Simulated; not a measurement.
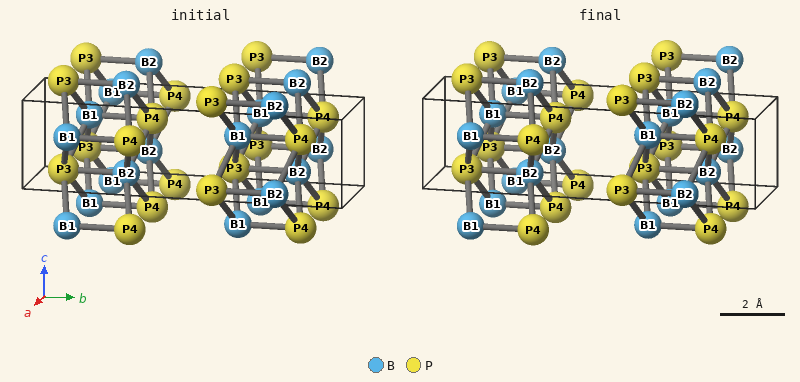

The structure of a crystal of BP (built on the TlCl-63 type type) before (left) and after (right) a relaxation, at one scale.

Style: ball-and-stick. Shown: the conventional cell (2 times the calculation's cell), slightly off an axis. Lengths and directions refer to the drawn axes.

Computed with DFT, r2SCAN+rVV10, plane waves, PAW.

Input file:
```yaml
crystal:
  lattice:
    - [1.4833736582, -5.2022412737, 0.0]
    - [1.4833736582, 5.2022412737, 0.0]
    - [0.0, 0.0, 2.8884365996]
  atoms:
    - { symbol: B, position: [0.324899648, 0.675100352, 0.75] }
    - { symbol: B, position: [0.675100352, 0.324899648, 0.25] }
    - { symbol: P, position: [0.8713960935, 0.1286039065, 0.25] }
    - { symbol: P, position: [0.1286039065, 0.8713960935, 0.75] }
kpoints:
  mp_grid: { grid: [8, 8, 8] }
hamiltonian:
  xc: r2scan
  dispersion: rvv10
scf:
  occupations: { method: fermi_dirac, width: 0.03 }
relax:
  f_tol: 0.01
  cell: {}
  max_steps: 120
output:
  write_density: true
  write_potential: true
  elf: true
  volumetric_format: npy
```

Run as
```bash
dft run input.yaml --threads 2 --pin off --max-ram 2211MiB --backend cpu --events-out ev --progress --plain --runs-dir out
```

### Describe what moved and what it gained.

The largest moves relative to the cell, 0.057 Å, are those of P3 and P4. P3 goes along +b. Largest moves by element: P 0.057 Å, B 0.030 Å. The drawn cell changes as follows: a 2.967 → 2.940 Å (−0.9 %), b 10.404 → 10.835 Å (+4.1 %), c 2.888 → 2.932 Å (+1.5 %); the volume changes by +4.8 %. Some distances before and after: B1–P3 2.126 → 2.130 Å. The space group stays Cmcm (No. 63). After 7 accepted moves (8 points after the start) the energy has fallen by 35.1 meV per cell of the calculation. The largest force component goes from 0.21 to 0.00043 eV/Å. The pressure goes from 1.69 to 0.00 GPa. The SCF was repeated once at an unchanged geometry on a basis and grid sized afresh for the cell, which shifted the energy by 0.3 meV per cell of the calculation at most. The run took 28 s on 2 threads of AMD EPYC 9R45 96-Core Processor (Zen 5), with other jobs on the host, peak memory 0.73 GiB.
